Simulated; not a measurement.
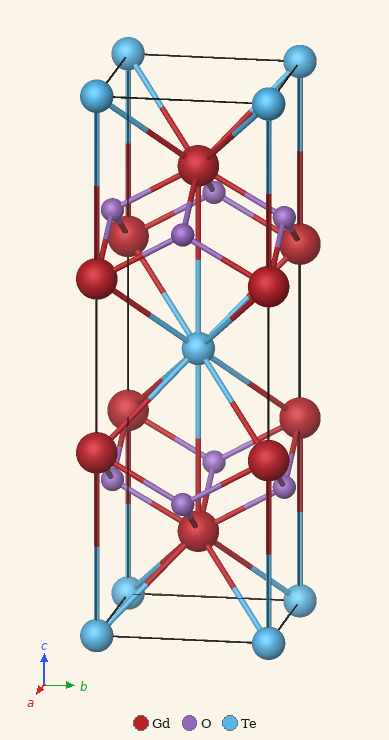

This ball-and-stick model is shown slightly off an axis. The parallelepiped is the conventional unit cell.

Gd2TeO2, ThCr₂Si₂ type, space group I4/mmm (No. 139), a = 3.989 Å, b = 3.989 Å, c = 12.711 Å, α = 90.00°, β = 90.00°, γ = 90.00°. Starting structure: a structure type known for this compound. Earlier steps of the study may have refined or changed the cell and positions. A calculation with the program used it as input.

This one geometry was computed with an electronic-structure code (DFT, plane waves, PAW) at six levels of theory: PBE+U with spin-orbit coupling (U_eff = 6.00 eV on Gd f), PBE+U (U_eff = 2.00 eV on Gd f), PBE+U (U_eff = 6.00 eV on Gd f), PBE+U (U_eff = 7.00 eV on Gd f), HSE06 and PBE+U (U_eff = 1.00 eV on Gd f).

**Which level gives the highest pressure at this volume, and what does that say about its equilibrium volume?**

Highest: PBE+U with spin-orbit coupling (U_eff = 6.00 eV on Gd f) (-0.1 GPa), PBE+U (U_eff = 6.00 eV on Gd f) (0.0 GPa) and PBE+U (U_eff = 7.00 eV on Gd f) (0.1 GPa), which points to the largest equilibrium volume. Lowest, with the smallest volume: HSE06 (-2.3 GPa). Levels within 0.5 GPa of each other can't be told apart.

**How does the band gap change with the level of theory?**

PBE+U with spin-orbit coupling (U_eff = 6.00 eV on Gd f): a gap of 1.04 eV on the k-mesh; PBE+U (U_eff = 7.00 eV on Gd f): a gap of 1.08 eV on the k-mesh; PBE+U (U_eff = 6.00 eV on Gd f): a gap of 1.09 eV on the k-mesh; PBE+U (U_eff = 2.00 eV on Gd f): a gap of 1.13 eV on the k-mesh; PBE+U (U_eff = 1.00 eV on Gd f): a gap of 1.15 eV on the k-mesh; HSE06: a gap of 1.75 eV on the k-mesh.

**Collect the results in a table.**

| level | cutoff (eV) | k-mesh of the run's cell | gap (eV) | pressure (GPa) | absolute moment (μB/atom) |
| --- | --- | --- | --- | --- | --- |
| PBE+U with spin-orbit coupling (U_eff = 6.00 eV on Gd f) | 420 | 8×8×8 | 1.04 | -0.1 | 2.83 |
| PBE+U (U_eff = 2.00 eV on Gd f) | 420 | 8×8×8 | 1.13 | -0.5 | 2.82 |
| PBE+U (U_eff = 6.00 eV on Gd f) | 420 | 8×8×8 | 1.09 | 0.0 | 2.85 |
| PBE+U (U_eff = 7.00 eV on Gd f) | 420 | 8×8×8 | 1.08 | 0.1 | 2.85 |
| HSE06 | 420 | 6×6×6 | 1.75 | -2.3 | 2.84 |
| PBE+U (U_eff = 1.00 eV on Gd f) | 420 | 8×8×8 | 1.15 | -0.7 | 2.81 |

Gaps are taken on the k-mesh, the band path or extra points of each run.

Wall times with 5 atoms in the input: PBE+U single point (4 runs), 10 to 14 s each; PBE+U single point with spin-orbit coupling, 2.4 min; HSE06 single point, 4 min. They ran on 4 threads of Arm Neoverse V1. Launch command: `dft run input.yaml --threads 4 --pin off --max-ram 8192MiB --backend cpu --events-out ev --progress --plain --runs-dir out`. The times give a sense of scale, and aren't a controlled comparison. The hosts were shared with other jobs. The program was a development build.
